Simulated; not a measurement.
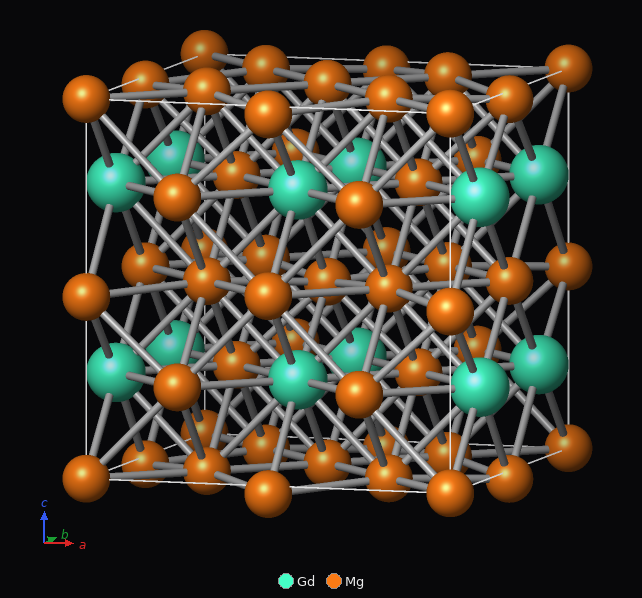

A ball-and-stick rendering, viewed slightly off an axis. The wireframe shows the conventional unit cell. Cell: a = 9.39 Å, b = 9.39 Å, c = 9.39 Å, α = 90.00°, β = 90.00°, γ = 90.00°.

The structure comes from a structure type filled with these elements by a generator (whether the compound takes this form wasn't checked). The cell was then strained or its atoms displaced on purpose. It was the input of a calculation with the program.

### Describe the arrangement of the atoms.

The compound is GdMg3. The atoms follow space group Fmm2 (No. 42); the Bravais lattice is face-centred orthorhombic. There are 32 atoms in the cell: 8 Gd, 24 Mg. Coordination numbers (contacts within bonding distance): Gd 12 and Mg 10 to 12 (mean 11.3).

Results below were computed with an electronic-structure code, DFT PBE, scalar-relativistic, plane waves, PAW; the settings were plane waves up to 420 eV, k-points about 0.29 Å⁻¹ apart, Gaussian smearing of 0.05 eV, collinear spins.

### Which atoms carry magnetic moments in this run, and how do they order?

The state reached is antiferromagnetic. Sizes: Gd 7.4 μB; net moment 0.0 μB in the run's cell of 8 atoms.

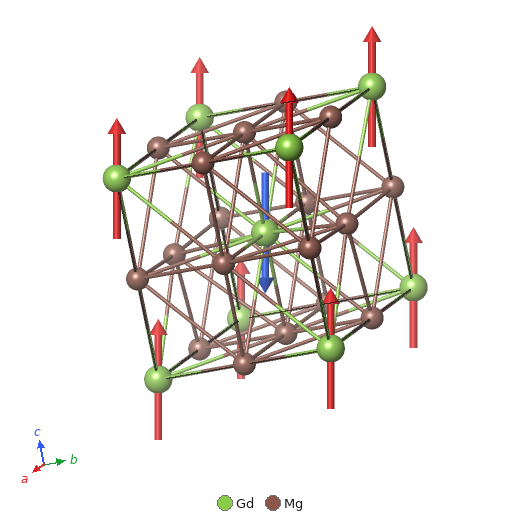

Site moments above 0.25 μB as arrows, small induced ones on non-metal atoms left out (red along the largest or up, blue against, purple across). The run's cell of 8 atoms is drawn in a reduced setting, so axes and origin can differ from the first picture.

### Is it conducting or gapped at this level?

No gap: in this calculation bands cross the Fermi level.

### Are forces and stress small enough to call this relaxed?

No. The largest force is 0.64 eV/Å, on Mg. The pressure is 0.1 GPa, close to zero.

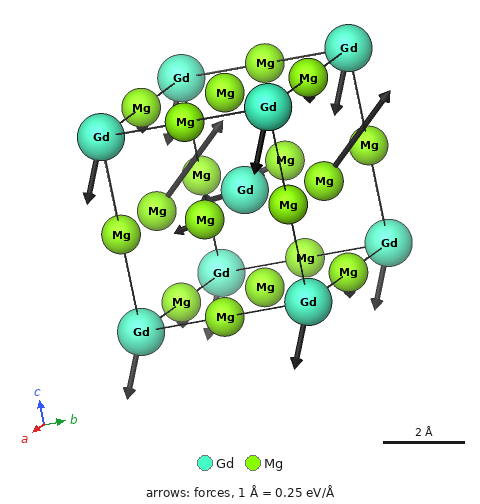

The forces as arrows. The run's cell of 8 atoms is drawn in a reduced setting, so axes and origin can differ from the first picture.

Time and hardware: the PBE single point behind this (8 atoms in its input) needed 2.8 min of wall time on 2 threads of Arm Neoverse V2, with a peak memory of 1.7 GiB. The command was `dft run input.yaml --threads 2 --pin off --max-ram 2662MiB --backend cpu --events-out ev --progress --plain --runs-dir out`. The host was shared, so the time is rough. The program was a development build.
